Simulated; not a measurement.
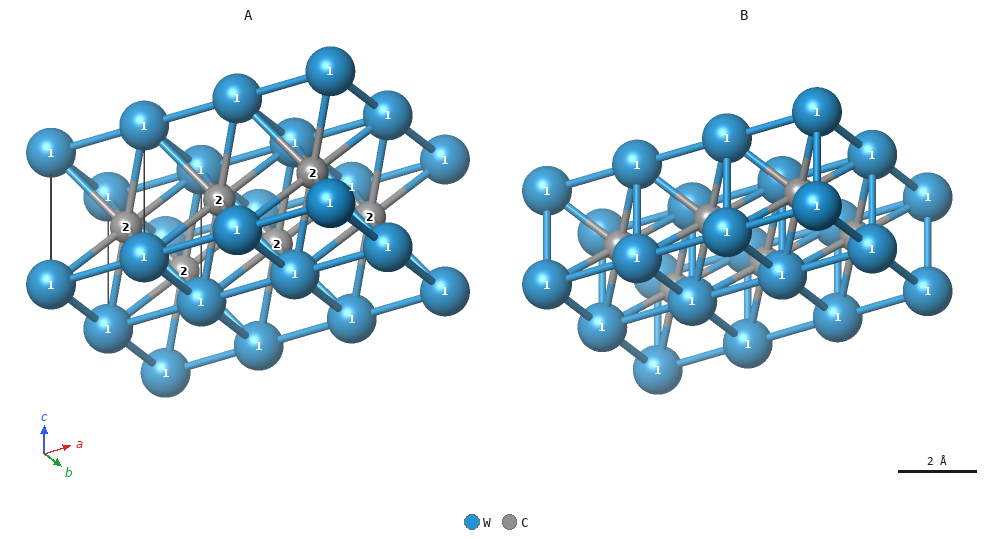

Two geometries of a crystal of WC (a generated structure, set up in P4/mmm) (coarse preliminary run), drawn at one scale. One is the start of a relaxation, the other its converged end. Style: ball-and-stick. Shown: the cell of the calculation, repeated 3 × 2 × 1 with one cell outlined, from a free direction.

Level of theory: DFT PBE, scalar-relativistic, plane waves, PAW. Set-up: plane-wave cutoff 420 eV; k-point mesh 6 × 6 × 4; occupations gaussian; smearing width 0.1 eV; no spin polarisation; cell and atoms relaxed; force threshold 0.04 eV/Å; at most 70 steps.

Q: Which geometry has the lower energy?

A: Structure B is the relaxed one. No atom moves by more than 0.005 Å relative to the cell. Cell: a = b 2.815 → 2.720 Å (−3.4 %), c 3.857 → 2.744 Å (−28.9 %). Volume −33.6 %. Near-neighbour distances that change, for instance: W1–W1 3.857 → 2.744 Å, W1–C2 2.771 → 2.362 Å, W1–W1 (another image) 2.815 → 2.720 Å. The space group, which depends on the tolerance, stays P4/mmm (No. 123). After 9 accepted moves (11 points after the start) the energy has fallen by 1966 meV per atom. All forces vanish by symmetry, so only the cell relaxes. Pressure: −43.70 GPa at the start and 0.01 GPa at the end. At 2 points the geometry stayed and the basis and grid were re-selected for the new cell (energy shift of 1.5 meV per atom at most each time).

Limits of the set-up: the k-point mesh may be coarse for a cell with partly filled bands.

Timing: the PBE cell relaxation behind this (2 atoms in its input) needed 7.6 s on one thread of Intel Xeon Platinum 8488C (Sapphire Rapids), with a peak memory of 0.36 GiB. Launch command: `dft run input.yaml --threads 1 --pin off --max-ram 2560MiB --backend cpu --events-out ev --progress --plain --runs-dir out`. The host was shared with other jobs. The program was a development build.
